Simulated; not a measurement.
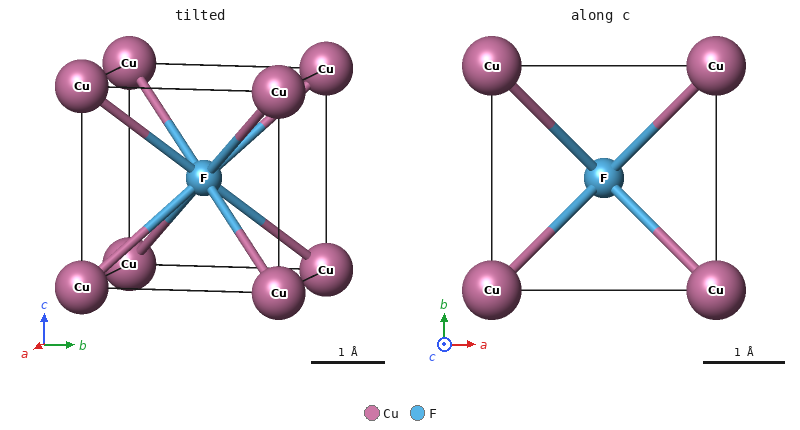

An orthographic ball-and-stick view of the structure, slightly off an axis and along the c axis. The wireframe shows the conventional unit cell. Cell: a = 2.79 Å, b = 2.79 Å, c = 2.79 Å, α = 90.00°, β = 90.00°, γ = 90.00°.

The model was built from a structure type filled with these elements by a generator (whether the compound takes this form wasn't checked). Earlier steps of the study, as a rule a relaxation of our own, may have changed the cell and positions, so they can lie some per cent off the listed ones. It was the input of a calculation with the program.

Explain the picture.

Answer. The stoichiometry is CuF. It belongs to space group Pm-3m (No. 221) and has a primitive cubic lattice. The structure is of the kind named caesium chloride (CsCl, B2) type. Cell content 1 Cu, 1 F; Z = 1. By contacts within bonding range, the coordination numbers are Cu 8 and F 8. Some metal-metal contacts may not be counted.

Theory: DFT PBE, scalar-relativistic, plane waves, PAW. Numerical settings: a cutoff energy of 420 eV, a 20×20×20 grid in reciprocal space, Gaussian smearing of 0.1 eV, no spin polarisation.

Predict the gap.

Answer. No gap: in this calculation bands cross the Fermi level.

Give the Bader charge of each element.

Answer. Cu +0.74 e; F -0.74 e.

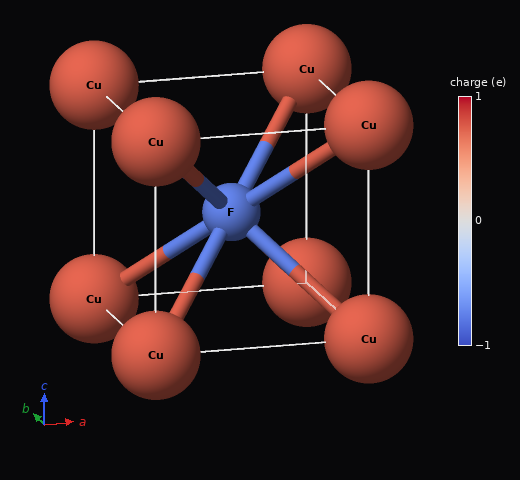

The atoms coloured by those charges. The run's cell of 2 atoms is drawn.

Does the calculation find this structure at rest?

Answer. Yes. All forces vanish to within 0.01 eV/Å. The pressure is 0.0 GPa, close to zero.

Cost: the PBE single point behind this (2 atoms in its input) took 28 s on one thread of Intel Xeon at 2.7 GHz, with a peak memory of 0.41 GiB. The command was `dft run input.yaml --threads 1 --pin off --max-ram 2560MiB --backend cpu --events-out ev --progress --plain --runs-dir out`. The host was shared, so the time is rough. The program was a development build.
